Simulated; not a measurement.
Structure (in its standard cell), coordinates from a relaxation with DFT, PBEsol, plane waves (420 eV) with PAW, scalar-relativistic; the starting structure was generated, so it need not be a known form of this composition:

Space group Pm-3m (No. 221). a = 3.181 Å, b = 3.181 Å, c = 3.181 Å, α = 90.00°, β = 90.00°, γ = 90.00°
```csv
atom,site,symmetry,x,y,z
Pb,1a,m-3m,0.0000,0.0000,0.0000
```

What does the kinematic electron diffraction pattern along [111] look like at 300 kV (B = 1 Å²)?

Answer. The spots form a hexagonal net with both shortest vectors at d = 2.25 Å, 60.0° apart. They are -1 1 0 and -1 0 1. The pattern has symmetry 6mm. No reflection of this zone is absent.

Strongest reflections with d > 0.80 Å, one of each family (|F|² from tabulated Gaussian fits of the electron scattering factors, times a small damping for the curvature of the Ewald sphere):

```csv
hkl,d (Å),I (strongest = 100)
1 0 -1,2.249,100
2 -1 -1,1.299,31
2 0 -2,1.125,20
3 -1 -2,0.850,8
```

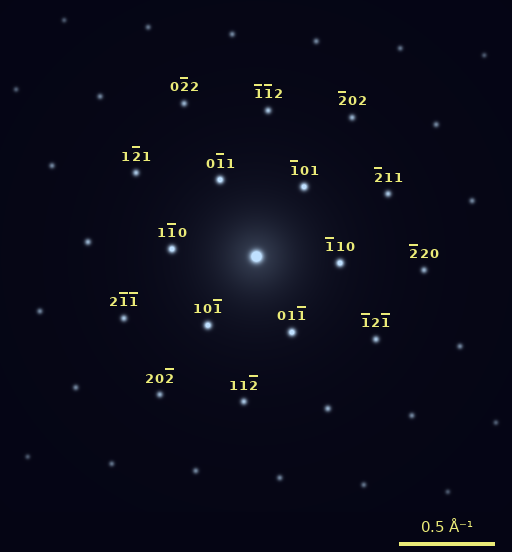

Calculated pattern, seen from the source side with [111] pointing towards the source.

The PBEsol relaxation behind this took 2.9 s of wall time on 2 threads of Arm Neoverse V2. The host was shared, so the time is rough. The program was a development build.
